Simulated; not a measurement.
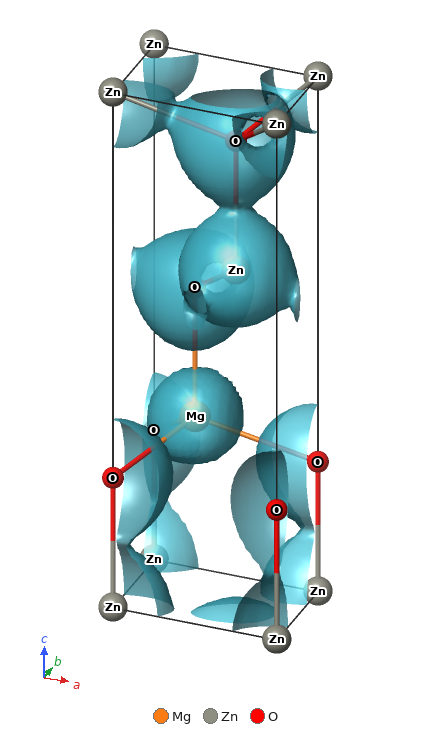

The picture shows: MgZn₂O₃. Isosurface of the valence electron density at 0.5 e/Å³ (cyan), seen slightly off an axis. Sticks mark near contacts.

Space group P3m1; a structure generated by program, which may or may not match a known phase; computed pressure about −5 GPa in this cell.

Computed with DFT PBEsol, scalar-relativistic, plane waves, PAW.

Question: Which contacts does the surface bridge?

Answer: At this value the density is joined into sheets; it holds about 85 % of the electrons treated as valence (semicore included). It bridges the shortest Zn–O (2.00 Å) contacts, where the density stays above the isovalue. It is pinched off along the shortest Mg–O (1.99 Å) contacts. On the grid the lowest density along these lines, outside the cores, is 0.37 e/Å³ (Mg–O, 1.99 Å) and 0.59 e/Å³ (Zn–O, 2.00 Å).

Question: How much charge does the calculation move between the atoms?

Answer: Electrons move from Mg and Zn towards O. Bader charges: Mg +1.70, Zn +1.18 and O −1.55 to −1.20 e.

The PBEsol single point behind this (6 atoms in its input) took 3.2 min (wall time) on one thread of AMD EPYC (Zen 3), with a peak memory of 0.62 GiB. Command: `dft run input.yaml --threads 1 --pin off --max-ram 2560MiB --backend cpu --events-out ev --progress --plain --runs-dir out`. The host was shared with other jobs. The program was a development build.
